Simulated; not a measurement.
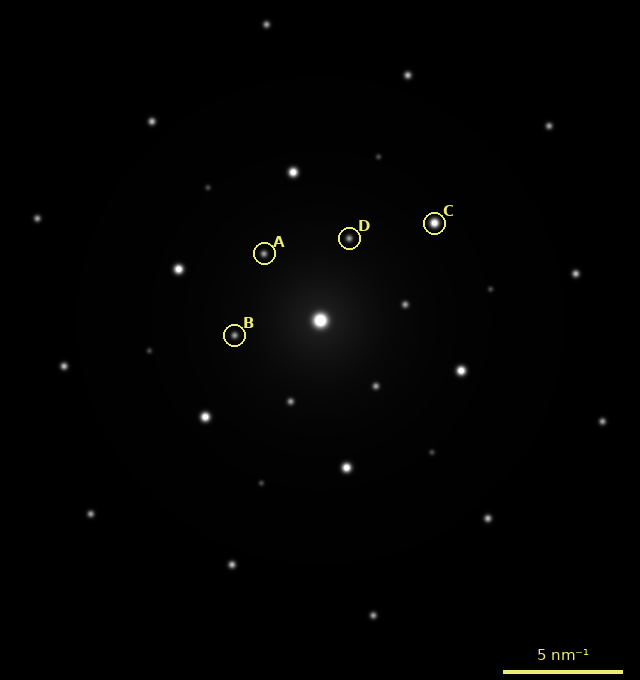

Kinematic zone-axis pattern, calculated for 200 keV electrons with B = 0.5 Å². The zone axis points towards the electron source and the pattern is seen from the source side.

The sample is FeS, space group P6_3/mmc (No. 194), a = 3.158 Å, c = 6.398 Å (hexagonal axes). Structure: coordinates from a relaxation with DFT PBE, scalar-relativistic, plane waves, PAW; the starting structure was generated, so it need not be a known form of this composition.

Spot A is indexed -1 0 0 and spot B 0 -1 0.

Question: Index the other marked spots.

Answer: C = A − 2B = -1 2 0 (d = 1.579 Å). D = A − B = -1 1 0 (d = 2.735 Å).

Question: Which zone axis is this?

Answer: The cross product of A and B is parallel to [001]; every spot obeys hu + kv + lw = 0.

The PBE cell relaxation behind this (4 atoms in its input) took 38 s on 2 threads of AMD EPYC 9R45 (Zen 5), with a peak memory of 0.58 GiB. The host was shared, and the program was a development build.
